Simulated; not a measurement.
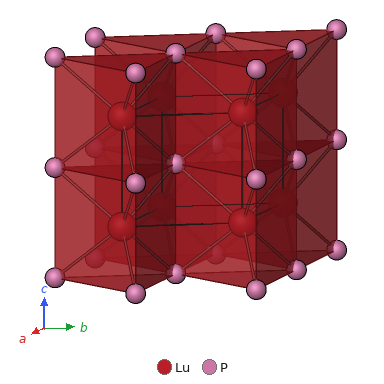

View slightly off an axis, drawn as a polyhedral model. The conventional unit cell is outlined; an atom on or near a face, edge or corner is repeated at each equivalent position. A few atoms beyond the faces are included.

LuP, tungsten carbide (WC) type, space group P-6m2 (No. 187), a = 3.819 Å, b = 3.819 Å, c = 3.476 Å, α = 90.00°, β = 90.00°, γ = 120.00°. The model was built from a structure type filled with these elements by a generator (whether the compound takes this form wasn't checked). Earlier steps of the study, as a rule a relaxation of our own, may have changed the cell and positions, so they can lie some per cent off the listed ones. A calculation with the program used it as input.

This one geometry was computed with an electronic-structure code (DFT, plane waves, PAW) at four levels of theory: PBE with spin-orbit coupling, r2SCAN, LDA and PBEsol.

> Which level gives the highest pressure at this volume, and what does that say about its equilibrium volume?

Highest: PBE with spin-orbit coupling (-0.3 GPa) and r2SCAN (-0.5 GPa), which points to the largest equilibrium volume. Lowest, with the smallest volume: LDA (-5.9 GPa). Levels within 0.5 GPa of each other can't be told apart.

> How does the band gap change with the level of theory?

All levels give a metal.

> Collect the results in a table.

| level | cutoff (eV) | k-mesh of the run's cell | gap (eV) | pressure (GPa) |
| --- | --- | --- | --- | --- |
| PBE with spin-orbit coupling | 420 | 10×10×10 | metal | -0.3 |
| r2SCAN | 500 | 10×10×10 | metal | -0.5 |
| LDA | 420 | 10×10×10 | metal | -5.9 |
| PBEsol | 420 | 10×10×10 | metal | -3.4 |

Gaps are taken on the k-mesh, the band path or extra points of each run.

Wall-clock times with 2 atoms in the input: LDA single point, 4.3 s; PBEsol single point, 4.5 s; r2SCAN single point, 11 s; PBE single point with spin-orbit coupling, 25 s. They ran on 2 threads of Arm Neoverse V2. Launch command: `dft run input.yaml --threads 2 --pin off --max-ram 2662MiB --backend cpu --events-out ev --progress --plain --runs-dir out`. Each time covers all that its run computed. The hosts were shared, and the program was a development build.
